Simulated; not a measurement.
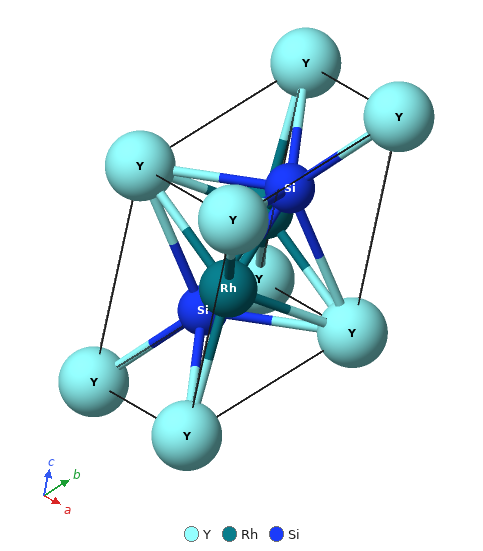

Shown here is a ball-and-stick view of the crystal, taken slightly off an axis. The wireframe shows the simulation cell.

Results below were computed with DFT, PAW plane waves, PBE, spin-orbit; the settings were a basis cut at 420 eV, a 6×6×6 grid in reciprocal space, Gaussian smearing of 0.045 eV, spinor wavefunctions.

Q: What charge does Bader's analysis assign to each element?

A: Y +1.69 e; Si +0.27 e; Rh -1.11 e.

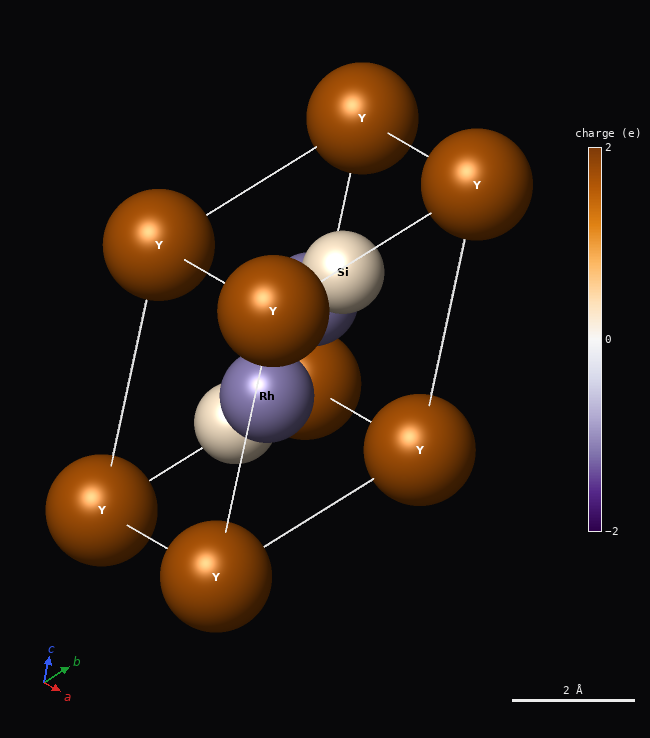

The atoms coloured by those charges.

The starting point was a generated cell, made by putting these elements into a known structure type (the compound may or may not exist in this form). The atoms were relaxed in a fixed cell with DFT, PAW plane waves, PBE, spin-orbit.

At this level of theory the cell isn't at rest (compressed, at 8 GPa), so its distances can differ from those at equilibrium, the more so the softer the solid.

The run behind this (5 atoms in its input) took 3.4 min of wall time on 2 threads of Intel Xeon Platinum 8375C (Ice Lake), with a peak memory of 1.1 GiB. The host was shared with other jobs. The program was a development build.
